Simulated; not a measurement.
```
Si O
1.0
     5.30796    0.00000    0.00000
     0.00000   12.00669    0.00000
     0.00000    0.00000    5.02771
Si O
6 12
Direct
  0.00000 0.32700 0.50000
  0.50000 0.82700 0.50000
  0.00000 0.67300 0.50000
  0.50000 0.17300 0.50000
  0.00000 0.50000 0.00000
  0.50000 0.00000 0.00000
  0.25000 0.25000 0.50000
  0.75000 0.75000 0.50000
  0.25000 0.75000 0.50000
  0.75000 0.25000 0.50000
  0.00000 0.40102 0.23121
  0.50000 0.90102 0.23121
  0.00000 0.40102 0.76879
  0.50000 0.90102 0.76879
  0.00000 0.59898 0.23121
  0.50000 0.09898 0.23121
  0.00000 0.59898 0.76879
  0.50000 0.09898 0.76879
```

Space group Cmmm; a structure generated by program, which may or may not match a known phase.

Method: DFT PBE, scalar-relativistic, plane waves, PAW.

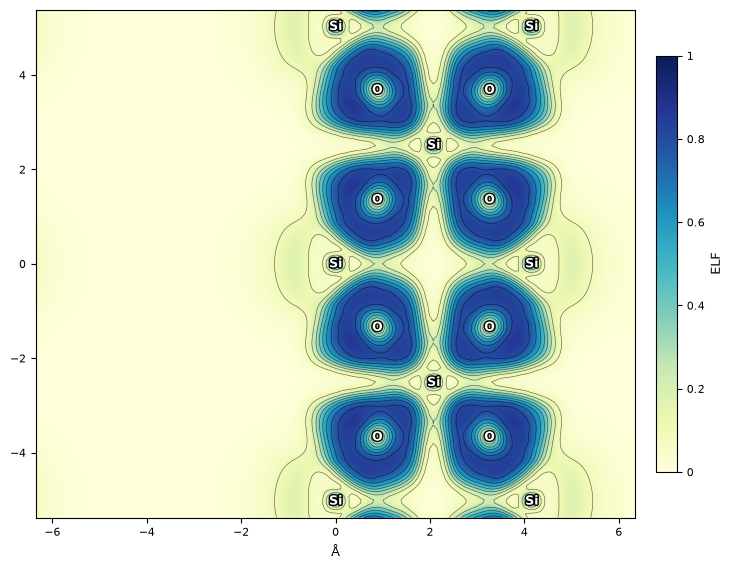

SiO₂. ELF on the (100) plane of the conventional cell.

In a PAW calculation such maps are meaningful between the atoms, not at the nuclei.

**Read the bonding off the picture.**

Atoms in the plane: Si and O. Si–O (1.62 Å): the ELF peaks at about 0.85 between the atoms: a polar covalent bond. Si–O (1.66 Å): the ELF peaks at about 0.85 between the atoms, as expected for a polar covalent bond. The ELF also peaks beside O, away from the bonds: lone-pair regions.

**Does the calculation make it a metal, or give it a gap?**

It is gapped, with a Kohn–Sham gap of 2.7 eV on the k-point mesh (the band edges may lie off the mesh, which would make the gap smaller).

Time and hardware: the PBE cell relaxation behind this (9 atoms in its input) took 26 s on one thread of AMD EPYC 9R45 (Zen 5), with a peak memory of 0.57 GiB. Command: `dft run input.yaml --threads 1 --pin off --max-ram 2560MiB --backend cpu --events-out ev --progress --plain --runs-dir out`. The host was shared with other jobs. The program was a development build.
